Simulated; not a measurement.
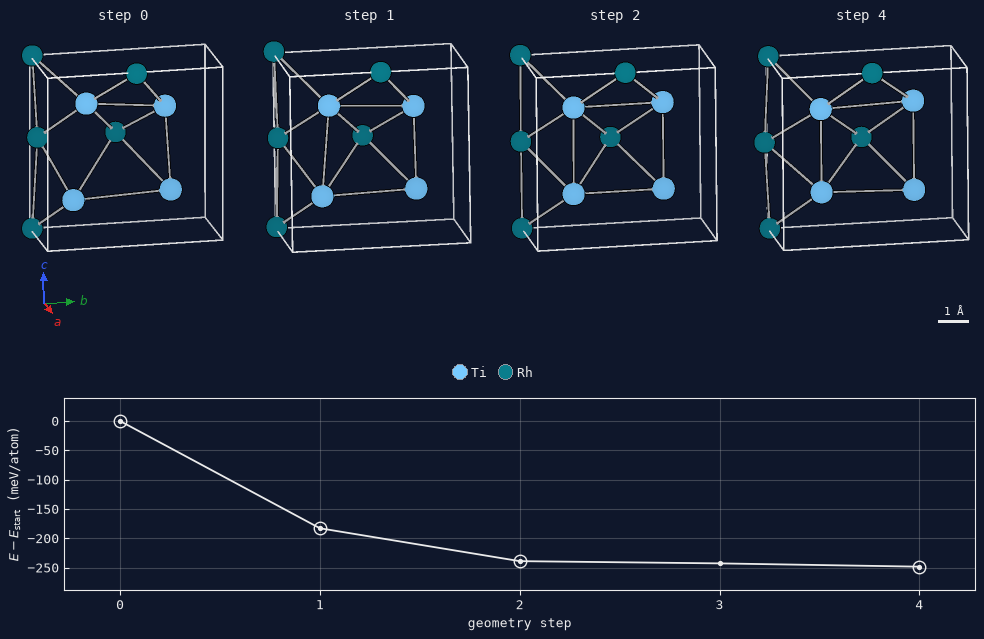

Frames of a relaxation of solid TiRh (a generated structure, set up in P1) (coarse preliminary run), marked on the history of the run. Style: ball-and-stick. Shown: the cell of the calculation, slightly off an axis.

These are results of an electronic-structure code, DFT PBE, scalar-relativistic, plane waves, PAW, not measurements. Set-up: plane-wave cutoff 420 eV; k-point mesh 8 × 4 × 4; occupations gaussian; smearing width 0.2 eV; no spin polarisation; cell and atoms relaxed; force threshold 0.025 eV/Å; at most 60 steps.

Describe the path.

The run was cut off at its time limit before it had confirmed the relaxation, so the last structure need not be the relaxed one. A Ti atom moves most relative to the cell: 0.45 Å along [1 1 1]. By element the largest moves are Ti 0.45 Å, Rh 0.44 Å. Cell: a 3.113 → 3.011 Å (−3.3 %), b 6.136 → 6.484 Å (+5.7 %), c 6.171 → 6.145 Å (−0.4 %), α 88.9° → 90.0°, β 90.1° → 89.9°, γ 88.3° → 90.0°. Volume +1.9 %. Some distances before and after: Rh–Rh 2.763 → 3.398 Å, Ti–Ti 3.521 → 2.968 Å, Ti–Ti 2.732 → 3.242 Å, Rh–Ti 3.167 → 2.669 Å. The space group stays P1 (No. 1). After 4 geometry steps the energy has fallen by 248 meV per atom. The largest force component goes from 2.9 to 0.23 eV/Å. The pressure goes from 14.11 to 0.22 GPa. From step 0 to 1: a Ti atom moves most (0.19 Å), volume +3.0 %, energy −183 meV per atom. From step 1 to 2: a Ti atom moves most (0.20 Å), volume −1.7 %, energy −56.0 meV per atom. From step 2 to 4: a Rh atom moves most (0.09 Å), volume +0.6 %, energy −9.4 meV per atom.

```
step  E − E(0), meV/atom  largest force component, eV/Å  pressure, GPa  volume, Å³/atom
   0                0.00                         2.8781          14.11           14.724
   1             -182.78                         1.3395           1.19           15.170
   2             -238.82                         0.0931           1.77           14.910
   3             -242.65                         0.1142          -0.32           15.059
   4             -248.25                         0.2296           0.22           14.997
```

Run time: the PBE cell relaxation behind this (8 atoms in its input) was stopped at its time limit after 8.7 min of wall time on one thread of Intel Xeon at 2.5 GHz (Skylake/Cascade Lake), with a peak memory of 0.69 GiB. The command was `dft run input.yaml --threads 1 --pin off --max-ram 2560MiB --backend cpu --events-out ev --progress --plain --runs-dir out`. The host was shared, so the time is rough. The program was a development build.
